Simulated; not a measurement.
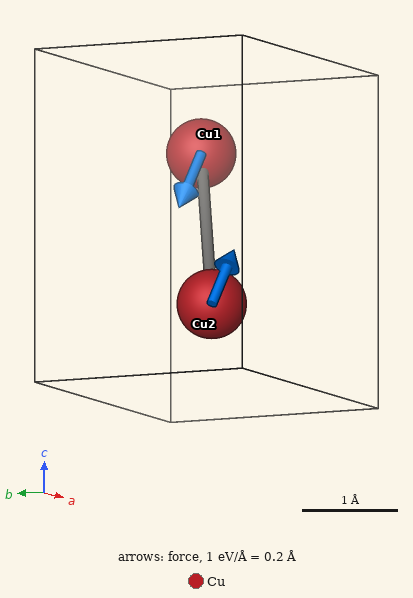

Starting geometry of solid Cu (a generated structure, set up in P2_1/m) (coarse preliminary run) with the computed forces as blue arrows. The picture is a ball-and-stick view of the cell of the calculation, seen from a free direction.

Method: DFT PBE, scalar-relativistic, plane waves, PAW.

Input file:
```yaml
crystal:
  lattice:
    - [2.5253148, 0.0, 0.0]
    - [0.0, 2.65694245, 0.0]
    - [-0.31272322, 0.0, 3.50927902]
  atoms:
    - { symbol: Cu, position: [0.84371479, 0.75, 0.7779575] }
    - { symbol: Cu, position: [0.15628521, 0.25, 0.2220425] }
basis:
  ecutwfc: 420
kpoints:
  mp_grid: { grid: [6, 6, 6] }
hamiltonian:
  xc: pbe
scf:
  occupations: { method: gaussian, width: 0.1 }
  lower_state_search: "off"
output:
  forces: true
  stress: true
  eigenvalues: true
relax:
  adjacent_minimum: "off"
  f_tol: 0.04
  max_steps: 70
  cell: { stress_tol: 0.4 }
```

Run as
```bash
dft run input.yaml --threads 1 --pin off --max-ram 2560MiB --backend cpu --events-out ev --progress --plain --runs-dir out
```

> Is this structure relaxed? If not, where do the atoms go?

It isn't relaxed: the largest force vector, on Cu atoms, is 3.73 eV/Å. The final displacements follow the starting forces only in part (cosine between the two patterns 0.82). The largest moves relative to the cell, 0.26 Å, are those of Cu1 and Cu2. Cu1 goes along [−3 0 −1]. The volume changes by +1.8 %, with a 2.525 → 2.537 Å (+0.5 %), b 2.657 → 2.541 Å (−4.4 %), c 3.523 → 3.718 Å (+5.5 %), β 95.1° → 90.0°. Among the contacts that change: Cu1–Cu2 2.149 → 2.584 Å, Cu1–Cu2 (another image) 2.830 → 2.584 Å, Cu1–Cu2 (another image) 2.776 → 2.585 Å, Cu1–Cu1 2.657 → 2.541 Å. The space group (tolerance 0.01 Å) goes from P2_1/m (No. 11) to I4/mmm (No. 139). After 5 accepted moves (7 points after the start) the energy has fallen by 384 meV per atom. Largest force component: 3.3 eV/Å at the start, under 0.0001 eV/Å at the end. Pressure: 18.38 GPa at the start and 0.16 GPa at the end. The line search rejected the trial step at point 4 of the run, counted from 0. The SCF was repeated once at an unchanged geometry on a basis and grid sized afresh for the cell, which shifted the energy by 0.3 meV per atom at most. Cost: 18 s on 1 thread of Arm Neoverse V2, on a shared host, peak memory 0.32 GiB.

Limits of the set-up: the k-point mesh may be coarse for a cell with partly filled bands.
